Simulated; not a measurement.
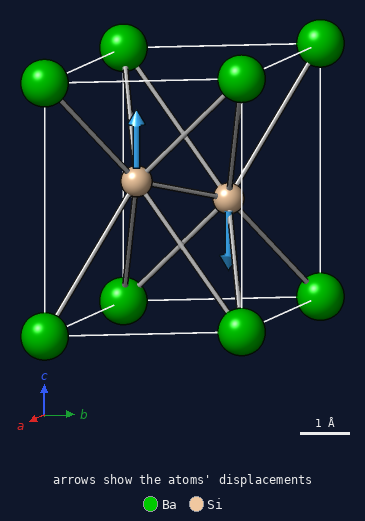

One vibrational mode of crystalline BaSi$_{2}$ (a generated structure) at the zone centre. Displacements are drawn as blue arrows; their common scale and sign are arbitrary. The picture is a ball-and-stick view of the cell of the calculation, seen slightly off an axis.

The calculation used an electronic-structure code, DFT PBE, scalar-relativistic, plane waves, PAW. Set-up: plane-wave cutoff 420 eV; k-point mesh 12 × 12 × 10; occupations fermi dirac; smearing width 0.15 eV; no spin polarisation.

The frequencies depend somewhat on the k-mesh and the smearing.

Describe the mode and give its frequency.

This is the A₁g mode at 24.1 meV, optical level 3 of 4, counted from below, Raman-active by symmetry. The Ba atoms stay at rest; all motion is along c; atoms of one kind move against one another, with no net shift of their sublattice.

Time and hardware: the PBE phonon run behind this took 4.6 min of wall time on one thread of Arm Neoverse V2, with a peak memory of 1.3 GiB. The host was shared, so the time is rough. The program was a development build.
